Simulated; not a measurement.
# Band-structure calculation of MoSe$_{2}$ (part 2 of 2)

Continued. System: MoSe$_{2}$ (P6₃/mmc, 6 atoms in the cell). Method: DFT, HSE06, plane waves, PAW, no spin polarisation; cutoff 420 eV, 6×6×2 k-mesh, fixed occupations. The structure was built on a prototype by a generator. The geometry comes from this level: r2scan-rvv10 (a point of a series of strains). It belongs to a series of runs on one base structure; here: hydrostatic strain -4.0%.

Geometry of the input (Å; fractional positions):
```
3.1732  0.0000  0.0000
-1.5866  2.7481  0.0000
0.0000  0.0000  12.5643
Mo 0.3333  0.6667  0.2500
Mo 0.6667  0.3333  0.7500
Se 0.6667  0.3333  0.3846
Se 0.6667  0.3333  0.1154
Se 0.3333  0.6667  0.8846
Se 0.3333  0.6667  0.6154
```

```
hybrid outer 3: dexx = +1.794e-9 eV, tail = 3.65e-9 eV, Δε = 8.77e-5 eV (about 3.23e-5 eV left of the loop's levels), ΔF = 1.09e-4 eV/Å (tail 4.07e-4)
the search or the solves at the SCF's close seem to have found levels that the self-consistency loop had missed (the run counts 1). By its estimate they hold under 1e-12 electrons; where the run keeps them, the occupations were computed again with them
NSCF: frozen V_eff on 7 k-points
hybrid SCF converged: 3 outer / 17 inner (+5 warm-up), last move |dexx| = 1.79e-9 eV, tail = 3.65e-9 eV
Stability not checked: this state was not tested for a lower state beside it, because the functional holds exact exchange (a hybrid, or Hartree-Fock), whose exchange loop this test does not read (fock_operator; see scf.lower_state_search)
Free energy (F): -31801.936922 eV
Frozen-core exchange: fock
Harris-Foulkes:  -31801.936922 eV  (|F-HF|=1.48e-9)
Internal energy: -31801.936922 eV  (E = F + TS)
E sigma→0 (E₀):  -31801.936922 eV
Fermi energy:    13.821752 eV
--- Per-component energies (eV) ---
  E_band       = -1726.099012
  E_kinetic    = 1363.414897
  E_local      = -10811.931343  (includes V_loc(G=0)·N_el)
  E_nonlocal   = -2101.501125
  E_hartree    = 5170.481693
  E_xc         = -633.814617
  E_vxc        = -685.041733  (∫ρ·V_xc dr)
  E_exx        = -357.800319  (= α·E_x^exact, valence–valence)
  E_paw        = -13847.346425  (= ΣΔE_a)
  E_vpaw       = 883.598618  (= ΣTr[D̂ρ^β])
  E_aug_tail   = -0.002298  (compensation charges beyond the density's cutoff)
  E_ewald      = -10578.274976
  E_core_change = -5.162408  (= ΣΔE_core)
  E_smearing   = -0.000000  (= −TS)
  E_closure    = -0.000001  (closes the sum)
  Σ components = -31801.936922   (vs F -31801.936922, Δ=0.00e0)
--- Forces (eV/Å), atoms counted from 1 ---
  atom   1  Mo     0.00000000     0.00000000     0.00000000
  atom   2  Mo    -0.00000000    -0.00000000     0.00000000
  atom   3  Se     0.00000000    -0.00000000    -0.32995401
  atom   4  Se    -0.00000000    -0.00000000     0.32995401
  atom   5  Se     0.00000000     0.00000000    -0.32995401
  atom   6  Se     0.00000000     0.00000000     0.32995401
  max |Σ_I F_I| component: 2.60e-18 eV/Å
--- Stress (GPa, compression-positive) ---
        9.815903      -0.000000       0.000000
       -0.000000       9.815903       0.000000
        0.000000       0.000000       3.240248
  P = ⅓ Tr σ = 7.6240 GPa (76.240 kbar)
--- Band table (eV; the first three rows and the last of 14) ---
  k-point 0: bands = ["-51.1996", "-51.1996", "-37.8651", "-37.8651", "-37.8649", "-37.8649", "-37.8648", "-37.8648", "-37.8647", "-37.8647", "-37.8230", "-37.8230", "-37.8221", "-37.8221", "-37.8219", "-37.8219", "-37.8211", "-37.8211", "-37.8084", "-37.8078", "-37.8064", "-37.8058", "-24.0454", "-24.0451", "-23.6747", "-23.6747", "-23.6747", "-23.6747", "-3.0191", "-2.4792", "-2.0077", "-1.2125", "6.0468", "7.7424", "9.3849", "11.1476", "11.1476", "11.1744", "11.1744", "12.1549", "12.4318", "12.4318", "12.5156", "12.5156", "12.9882", "13.8218", "17.3594", "17.3594", "17.4548", "17.4548", "17.4858"]
  k-point 1: bands = ["-51.1996", "-51.1996", "-37.8650", "-37.8650", "-37.8650", "-37.8650", "-37.8647", "-37.8647", "-37.8647", "-37.8647", "-37.8227", "-37.8227", "-37.8227", "-37.8227", "-37.8213", "-37.8213", "-37.8213", "-37.8213", "-37.8081", "-37.8081", "-37.8061", "-37.8061", "-24.0452", "-24.0452", "-23.6747", "-23.6747", "-23.6747", "-23.6747", "-2.8311", "-2.8311", "-1.5332", "-1.5332", "6.6891", "6.6891", "10.7854", "10.7854", "11.1606", "11.1606", "11.1606", "11.1606", "12.4738", "12.4738", "12.4738", "12.4738", "13.5919", "13.5919", "17.3703", "17.3703", "17.3703", "17.3703", "17.6894"]
  k-point 2: bands = ["-51.1879", "-51.1879", "-37.8650", "-37.8649", "-37.8648", "-37.8647", "-37.8632", "-37.8631", "-37.8630", "-37.8629", "-37.8233", "-37.8232", "-37.8229", "-37.8225", "-37.8223", "-37.8222", "-37.8221", "-37.8213", "-37.8074", "-37.8070", "-37.8054", "-37.8049", "-24.0201", "-24.0197", "-23.7939", "-23.7939", "-23.7017", "-23.7017", "-2.5279", "-1.9996", "-1.6932", "-0.9706", "6.6154", "8.2869", "9.0289", "10.0410", "10.1687", "10.8568", "11.6135", "11.6861", "11.7248", "11.8438", "12.0613", "12.2969", "12.9640", "13.0689", "16.1520", "16.7115", "16.7391", "16.7715", "17.1720"]
  k-point 13: bands = ["-51.1470", "-51.1470", "-37.8617", "-37.8617", "-37.8605", "-37.8605", "-37.8603", "-37.8603", "-37.8602", "-37.8602", "-37.8255", "-37.8255", "-37.8246", "-37.8246", "-37.8235", "-37.8235", "-37.8224", "-37.8224", "-37.8043", "-37.8043", "-37.8019", "-37.8019", "-24.0139", "-24.0139", "-23.9804", "-23.9804", "-23.9299", "-23.9299", "0.0282", "0.0282", "0.1111", "0.1111", "7.3021", "7.3021", "7.7994", "7.7994", "8.6578", "8.6578", "8.9443", "8.9443", "10.2654", "10.2654", "10.6881", "10.6881", "13.4429", "13.4429", "15.9496", "15.9496", "16.4494", "16.4494", "17.5628"]
```

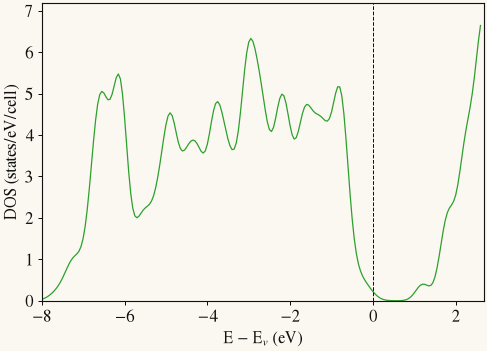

Density of states (the curve is built from the levels of the k mesh with Gaussians 0.4 eV wide, which also blur the band edges), with energies from the valence-band top. There is a gap of 1.20 eV on the k-point mesh. Small ripples come from the finite k-point mesh.

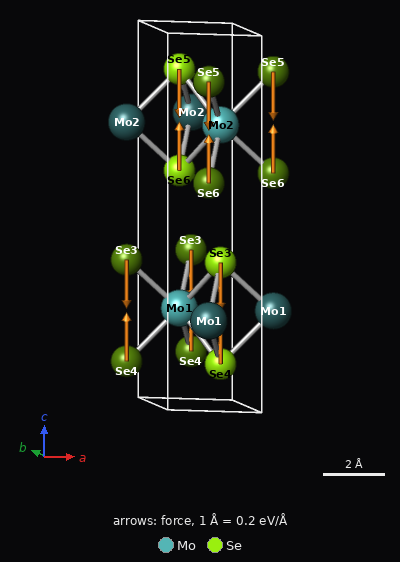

Forces on the atoms as orange arrows (ball-and-stick view of the cell of the calculation, seen slightly off an axis; neighbours outside the cell are drawn fainter; atoms are numbered from 1 in the order of the input). The largest act on all 4 Se atoms (0.33 eV/Å). The geometry is not a stationary point of this energy.

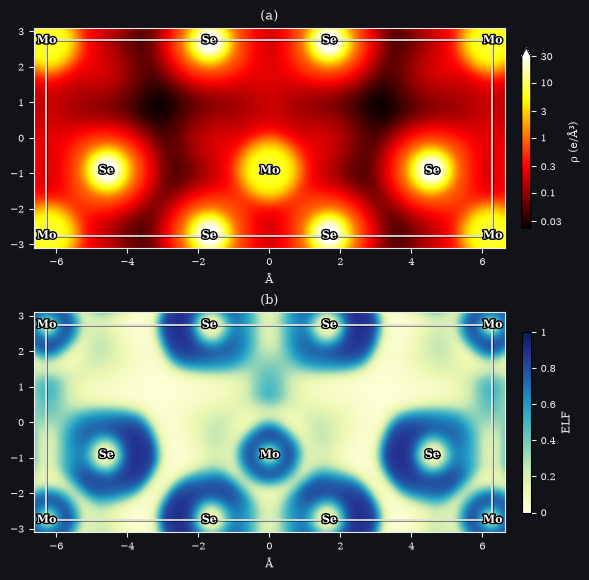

(a) valence pseudo-density; (b) ELF on the (110) plane of the conventional cell. The section cuts through Mo and Se sites. Mo–Se (2.49 Å): ρ at the midpoint is about 0.57 e/Å³; the ELF is about 0.50 at the midpoint. Away from the nuclei the density in this plane falls to 0.02 e/Å³ at its lowest. The strong features right at Mo lie inside the PAW spheres (semicore, d or f shells) and say nothing about bonding. The plotted fields are those of the smooth pseudo-waves, so they aren't physical inside the PAW spheres.

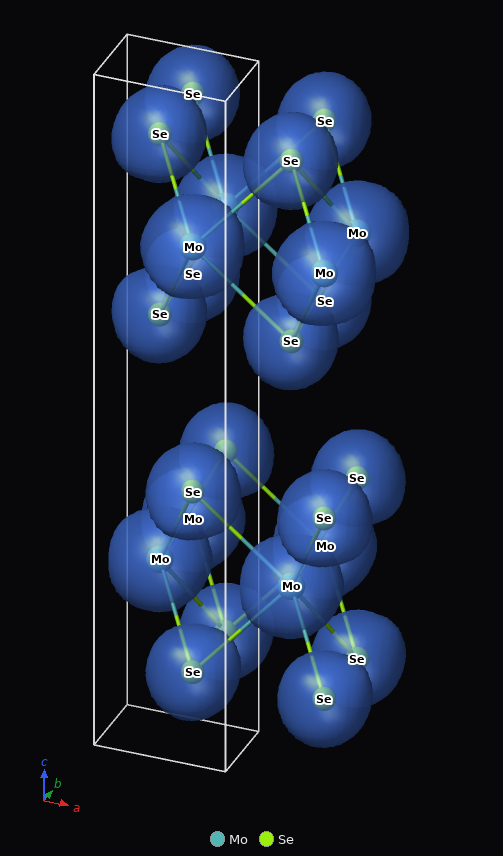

Isosurface of the valence electron density at 0.8 e/Å³ (blue), seen slightly off an axis. Sticks mark near contacts. The outline is the cell set on symmetry axes. At this value the density breaks into separate islands; it holds about 75 % of the electrons treated as valence (semicore included). It is pinched off along the Mo–Se (2.49 Å) contacts. On the grid the lowest density along these lines, outside the cores, is 0.57 e/Å³ (Mo–Se, 2.49 Å).

**Results in brief**

| quantity | value |
| --- | --- |
| outcome | converged |
| space group (tolerance 0.01 Å) | P6₃/mmc (194) |
| electrons treated | 92 |
| free energy | −31801.9369 eV |
| Fermi energy | 13.822 eV |
| gap on the k-point mesh | 1.20 eV |
| pressure | 7.62 GPa |
| largest force (length of the vector) | 0.330 eV/Å |
| wall time | 52 s (CPU time 76 s) |
| peak memory | 2.6 GiB |

**Notes**

Warnings of the run: the exchange loop's threshold is looser than advised for the stress; the SCF threshold is looser than advised for the printed stress.

Hardware: one NVIDIA H100 GPU, with 2 threads of AMD EPYC 7R13 (Zen 3). The host was shared with other jobs. The program was a development build.
